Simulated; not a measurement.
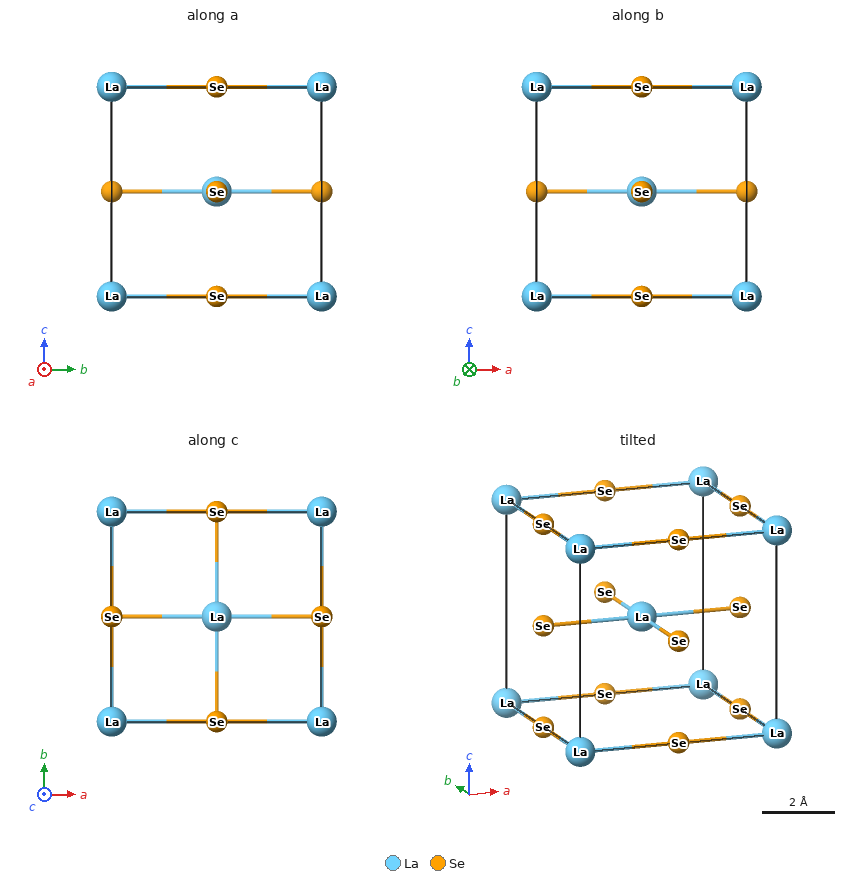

A ball-and-stick picture of a crystal structure, seen along the a axis, along the b axis, along the c axis and slightly off an axis. The edges of the conventional unit cell are marked.

Lattice parameters: a = 5.837 Å, b = 5.837 Å, c = 5.828 Å, α = 90.00°, β = 90.00°, γ = 90.00°.

### Reconstruct the structure as a table of Wyckoff sites.

Space group I4/mmm (No. 139).
```csv
atom,site,x,y,z
La,2a,0.0000,0.0000,0.0000
Se,4c,0.5000,0.0000,0.0000
```

Origin of the cell: a random cell made by a generator, so it need not be a real form of the compound. A relaxation with the program, DFT PBE, scalar-relativistic, plane waves, PAW gave the geometry drawn.

Run time: the PBE cell relaxation behind this (3 atoms in its input) took 1.9 min on one thread of Arm Neoverse V1, with a peak memory of 0.62 GiB. The host was shared, so the time is rough. The program was a development build.
